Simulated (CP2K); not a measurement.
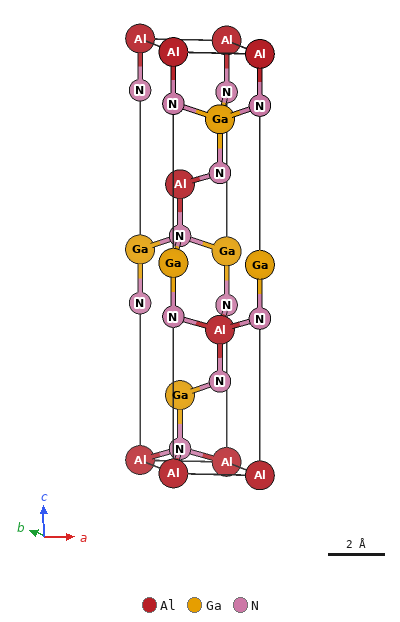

Fig. 1: The structure (ball-and-stick view of the cell 3 times as large as that of the calculation, set on its symmetry axes, seen slightly off an axis). An atom can appear more than once, as a periodic image.

AlGaN₂: single-point calculation

AlGaN₂ (R3m, 4 atoms in the cell), computed with DFT, PBE, Gaussian and plane waves, basis SZV-MOLOPT-SR-GTH, GTH potentials (CP2K 2026.2).

The structure was built on a prototype by a generator; it need not be a known phase. The geometry comes from this level: r2SCAN.

## Input file
```
&GLOBAL
 PROJECT run
 RUN_TYPE ENERGY_FORCE
 PRINT_LEVEL LOW
&END GLOBAL
&FORCE_EVAL
 METHOD QS
 STRESS_TENSOR ANALYTICAL
 &DFT
  BASIS_SET_FILE_NAME BASIS_MOLOPT
  POTENTIAL_FILE_NAME GTH_POTENTIALS
  &QS
   EXTRAPOLATION USE_GUESS
  &END QS
  &MGRID
   CUTOFF 500
   REL_CUTOFF 50
  &END MGRID
  &XC
   &XC_FUNCTIONAL PBE
   &END XC_FUNCTIONAL
  &END XC
  &KPOINTS
   SCHEME MONKHORST-PACK 5 5 5
   SYMMETRY F
   FULL_GRID F
  &END KPOINTS
  &SCF
   ADDED_MOS 10
   EPS_SCF 1e-6
   MAX_SCF 80
   &DIAGONALIZATION
   &END DIAGONALIZATION
   &MIXING
    METHOD BROYDEN_MIXING
    ALPHA 0.3
   &END MIXING
   &SMEAR
    METHOD FERMI_DIRAC
    ELECTRONIC_TEMPERATURE [K] 232
   &END SMEAR
   &PRINT
    &ITERATION_INFO
    &END ITERATION_INFO
   &END PRINT
  &END SCF
  &PRINT
   &BAND_STRUCTURE
    FILE_NAME bands.bs
    ADDED_MOS 6
    &KPOINT_SET
     UNITS B_VECTOR
     SPECIAL_POINT 0.00000000 0.00000000 0.00000000
     NPOINTS 0
    &END KPOINT_SET
    &KPOINT_SET
     UNITS B_VECTOR
     SPECIAL_POINT -0.50000000 -0.50000000 -0.50000000
     NPOINTS 0
    &END KPOINT_SET
    &KPOINT_SET
     UNITS B_VECTOR
     SPECIAL_POINT -0.50000000 -0.18750003 -0.81249997
     NPOINTS 0
    &END KPOINT_SET
    &KPOINT_SET
     UNITS B_VECTOR
     SPECIAL_POINT -0.18750003 0.18750003 -0.50000000
     NPOINTS 0
    &END KPOINT_SET
    &KPOINT_SET
     UNITS B_VECTOR
     SPECIAL_POINT 0.00000000 0.00000000 -0.50000000
     NPOINTS 0
    &END KPOINT_SET
    &KPOINT_SET
     UNITS B_VECTOR
     SPECIAL_POINT 0.00000000 0.34375001 -0.34375001
     NPOINTS 0
    &END KPOINT_SET
    &KPOINT_SET
     UNITS B_VECTOR
     SPECIAL_POINT -0.34375001 0.00000000 -0.65624999
     NPOINTS 0
    &END KPOINT_SET
    &KPOINT_SET
     UNITS B_VECTOR
     SPECIAL_POINT -0.50000000 0.00000000 -0.50000000
     NPOINTS 0
    &END KPOINT_SET
   &END BAND_STRUCTURE
  &END PRINT
 &END DFT
 &SUBSYS
  &CELL
   A 5.43075163 0.00000000 0.00000000
   B 4.52562528 3.00196254 0.00000000
   C 4.52562528 1.36452825 2.67391880
  &END CELL
  &COORD
   SCALED
   Al 1.00025765 0.00025765 0.00025765
   Ga 0.49979719 0.49979719 0.49979719
   N 0.37234282 0.37234282 0.37234282
   N 0.87760234 0.87760234 0.87760234
  &END COORD
  &KIND Al
   BASIS_SET SZV-MOLOPT-SR-GTH
   POTENTIAL GTH-PBE
  &END KIND
  &KIND Ga
   BASIS_SET SZV-MOLOPT-SR-GTH
   POTENTIAL GTH-PBE
  &END KIND
  &KIND N
   BASIS_SET SZV-MOLOPT-SR-GTH
   POTENTIAL GTH-PBE
  &END KIND
 &END SUBSYS
 &PRINT
  &STRESS_TENSOR
  &END STRESS_TENSOR
  &FORCES
  &END FORCES
 &END PRINT
&END FORCE_EVAL
```

Command:
```bash
cp2k.psmp -i run.inp
```

## Log
```
4sqr_b

 CP2K| version string:                                       CP2K version 2026.2
 CP2K|            -lib tblite libvori libbqb
 CP2K| Input file name                                                   run.inp

 GLOBAL| Force Environment number                                              1
 GLOBAL| Cholesky decomposition library                                ScaLAPACK
 GLOBAL| Direct generalized diagonalization requested                          F
 GLOBAL| Matrix multiplication library                                 ScaLAPACK

 GENERATE|  Preliminary Number of Bonds generated:                             0
 GENERATE|  Achieved consistency in connectivity generation.

 *******************************************************************************
 *******************************************************************************
 **                                                                           **
 **     #####                         ##              ##                      **
 **    ##   ##            ##          ##              ##                      **
 **   ##     ##                       ##            ######                    **
 **   ##     ##  ##   ##  ##   #####  ##  ##   ####   ##    #####    #####    **
 **   ##     ##  ##   ##  ##  ##      ## ##   ##      ##   ##   ##  ##   ##   **
 **   ##  ## ##  ##   ##  ##  ##      ####     ###    ##   ######   ######    **
 **    ##  ###   ##   ##  ##  ##      ## ##      ##   ##   ##       ##        **
 **     #######   #####   ##   #####  ##  ##  ####    ##    #####   ##        **
 **           ##                                                    ##        **
 **                                                                           **
 **                                                ... make the atoms dance   **
 **                                                                           **
 **                      J. Chem. Phys. 152, 194103 (2020)                    **
 **                                                                           **
 *******************************************************************************

 *** available. The full set of unoccupied MOs will be used. Use           ***
 *** 'ADDED_MOS -1' to always use all available MOs and to get rid of this ***
 *** warning.                                                              ***

 TOTAL NUMBERS AND MAXIMUM NUMBERS

  Total number of            - Atomic kinds:                                   3
                             - Atoms:                                          4
                             - Shell sets:                                     4
                             - Shells:                                         9
                             - Primitive Cartesian functions:                 20
                             - Cartesian basis functions:                     22
                             - Spherical basis functions:                     21

  Maximum angular momentum of- Orbital basis functions:                        2
                             - Local part of the GTH pseudopotential:          2
                             - Non-local part of the GTH pseudopotential:      4

 SCF PARAMETERS         Density guess:                                    ATOMIC
                        --------------------------------------------------------
                        max_scf:                                              80
                        max_scf_history:                                       0
                        max_diis:                                              4
                        --------------------------------------------------------
                        eps_scf:                                        1.00E-06
                        eps_scf_history:                                0.00E+00
                        eps_diis:                                       1.00E-01
                        eps_eigval:                                     1.00E-05
                        --------------------------------------------------------
                        level_shift [a.u.]:                             0.000000
                        added MOs                                         8    0
                        --------------------------------------------------------
                        Mixing method:                            BROYDEN_MIXING
                                                charge density mixing in g-space
                        --------------------------------------------------------
                        Smear method:                                FERMI_DIRAC
                        Electronic temperature [K]:                        232.0
                        Electronic temperature [a.u.]:                  7.35E-04
                        Accuracy threshold:                             1.00E-10
                        --------------------------------------------------------
                        No outer SCF

 Extrapolation method: initial_guess

 Number of electrons:                                                         26
 Number of occupied orbitals:                                                 13
 Number of molecular orbitals:                                                21

 Number of orbital functions:                                                 21
 Number of independent orbital functions:                                     21

 SCF WAVEFUNCTION OPTIMIZATION

  ------------------------------------------------------------------------------
     1 NoMix/Diag. 0.30E+00    0.8     1.59702542       -96.5651254100 -9.66E+01
     2 Broy./Diag. 0.30E+00    1.4     0.19186265       -95.0340976739  1.53E+00
     3 Broy./Diag. 0.30E+00    1.4     0.09069861       -96.2859098172 -1.25E+00
     4 Broy./Diag. 0.30E+00    1.4     0.00641429       -96.5741206801 -2.88E-01
     5 Broy./Diag. 0.30E+00    1.4     0.00335310       -96.5323814601  4.17E-02
     6 Broy./Diag. 0.30E+00    1.4     0.00024848       -96.5491595638 -1.68E-02
     7 Broy./Diag. 0.30E+00    1.4     0.00022215       -96.5480294023  1.13E-03
     8 Broy./Diag. 0.30E+00    1.4     0.00002320       -96.5480179787  1.14E-05
     9 Broy./Diag. 0.30E+00    1.4     0.00002356       -96.5482086991 -1.91E-04
    10 Broy./Diag. 0.30E+00    1.4     0.00000450       -96.5482223658 -1.37E-05
    11 Broy./Diag. 0.30E+00    1.4     0.00000199       -96.5481614597  6.09E-05
    12 Broy./Diag. 0.30E+00    1.4     0.00000025       -96.5481531805  8.28E-06

  *** SCF run converged in    12 steps ***

  Electronic density on regular grids:        -25.9999999103        0.0000000897
  Core density on regular grids:               25.9999999978       -0.0000000022
  Total charge density on r-space grids:        0.0000000874
  Total charge density g-space grids:           0.0000000874

  Overlap energy of the core charge distribution:               0.00000000707401
  Self energy of the core charge distribution:               -152.63705149412226
  Core Hamiltonian energy:                                     46.31951148855909
  Hartree energy:                                              26.14660636928188
  Exchange-correlation energy:                                -16.37721955126887
  Electronic entropic energy:                                  -0.00000000000000
  Fermi energy:                                                 0.30995837298025

  Total energy:                                               -96.54815318047613
  Total energy (extrapolated to T->0):                        -96.54815318047613

 KPOINTS| Band Structure Calculation
 KPOINTS| Number of k-point sets                                               8
 KPOINTS| Number of added MOs/bands                                            6
 KPOINTS| Number of k-points in set    1                                       1
 KPOINTS| In units of b-vector [2pi/Bohr]
 KPOINTS| Special point     1 not specifi     0.000000     0.000000     0.000000
 KPOINTS| Time for k-point line                                            0.003
 KPOINTS| Number of k-points in set    2                                       1
 KPOINTS| In units of b-vector [2pi/Bohr]
 KPOINTS| Special point     1 not specifi    -0.500000    -0.500000    -0.500000
 KPOINTS| Time for k-point line                                            0.002
 KPOINTS| Number of k-points in set    3                                       1
 KPOINTS| In units of b-vector [2pi/Bohr]
 KPOINTS| Special point     1 not specifi    -0.500000    -0.187500    -0.812500
 KPOINTS| Time for k-point line                                            0.003
 KPOINTS| Number of k-points in set    4                                       1
 KPOINTS| In units of b-vector [2pi/Bohr]
 KPOINTS| Special point     1 not specifi    -0.187500     0.187500    -0.500000
 KPOINTS| Time for k-point line                                            0.003
 KPOINTS| Number of k-points in set    5                                       1
 KPOINTS| In units of b-vector [2pi/Bohr]
 KPOINTS| Special point     1 not specifi     0.000000     0.000000    -0.500000
 KPOINTS| Time for k-point line                                            0.003
 KPOINTS| Number of k-points in set    6                                       1
 KPOINTS| In units of b-vector [2pi/Bohr]
 KPOINTS| Special point     1 not specifi     0.000000     0.343750    -0.343750
 KPOINTS| Time for k-point line                                            0.002
 KPOINTS| Number of k-points in set    7                                       1
 KPOINTS| In units of b-vector [2pi/Bohr]
 KPOINTS| Special point     1 not specifi    -0.343750     0.000000    -0.656250
 KPOINTS| Time for k-point line                                            0.002
 KPOINTS| Number of k-points in set    8                                       1
 KPOINTS| In units of b-vector [2pi/Bohr]
 KPOINTS| Special point     1 not specifi    -0.500000     0.000000    -0.500000
 KPOINTS| Time for k-point line                                            0.002

 ENERGY| Total FORCE_EVAL ( QS ) energy [hartree]            -96.548157259694705

 FORCES| Atomic forces [hartree/bohr]
 FORCES|   Atom     x               y               z               |f|
 FORCES|      1  2.82718582E-03  8.52366610E-04  5.21979780E-04   2.99866160E-03
 FORCES|      2 -1.92410854E-03 -5.80229282E-04 -3.55276527E-04   2.04085303E-03
 FORCES|      3  4.62063174E-03  1.39327457E-03  8.53188138E-04   4.90095722E-03
 FORCES|      4 -4.64208710E-03 -1.39959271E-03 -8.57111041E-04   4.92366446E-03
 FORCES| Sum     8.81621925E-04  2.65819189E-04  1.62780350E-04
 FORCES| Total atomic force                                       9.35101332E-04

 STRESS| Analytical stress tensor [bar]
 STRESS|                        x                   y                   z
 STRESS|      x        1.62951330890E+05   3.72434460205E+03   2.28113800846E+03
 STRESS|      y        3.72434460205E+03   1.51719473366E+05   6.87767424791E+02
 STRESS|      z        2.28113800846E+03   6.87767424791E+02   1.51017869733E+05
 STRESS| 1/3 Trace                                             1.55229557996E+05
 STRESS| Determinant                                           3.73064858782E+15

 STRESS| Eigenvectors and eigenvalues of the analytical stress tensor [bar]
 STRESS|                        1                   2                   3
 STRESS| Eigenvalues   1.50596604222E+05   1.50596822248E+05   1.64495247518E+05
 STRESS|      x           0.025768053556     -0.332297638526      0.942822510787
 STRESS|      y          -0.582905461558      0.761209875308      0.284219542992
 STRESS|      z           0.812131288833      0.556900175223      0.174083211525
```

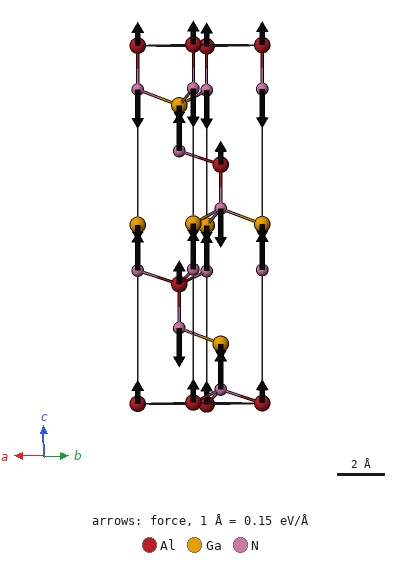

Fig. 2: Forces on the atoms as black arrows (ball-and-stick view of the cell 3 times as large as that of the calculation, set on its symmetry axes, seen at an oblique angle). The largest act on N3, N4 (0.25 eV/Å); Al1 (0.15 eV/Å); Ga2 (0.10 eV/Å). Atoms are counted from 1 in the order of the input and aren't labelled in the picture. The geometry is not a stationary point of this energy.

## Results in brief

| quantity | value |
| --- | --- |
| outcome | converged |
| space group (tolerance 0.01 Å) | R3m (160) |
| electrons treated | 26 |
| free energy | −2627.2092 eV |
| band gap | 2.90 eV |
| pressure | 15.52 GPa |
| largest force (length of the vector) | 0.253 eV/Å |
| hardware | 2 threads of Arm Neoverse V1, 24 GiB of memory available, shared host |
| wall time | 19 s (CPU time 36 s) |
| peak memory | 0.38 GiB |

## Remarks

The cell is under a pressure of 15.5 GPa at this level, so it is not at its equilibrium volume.
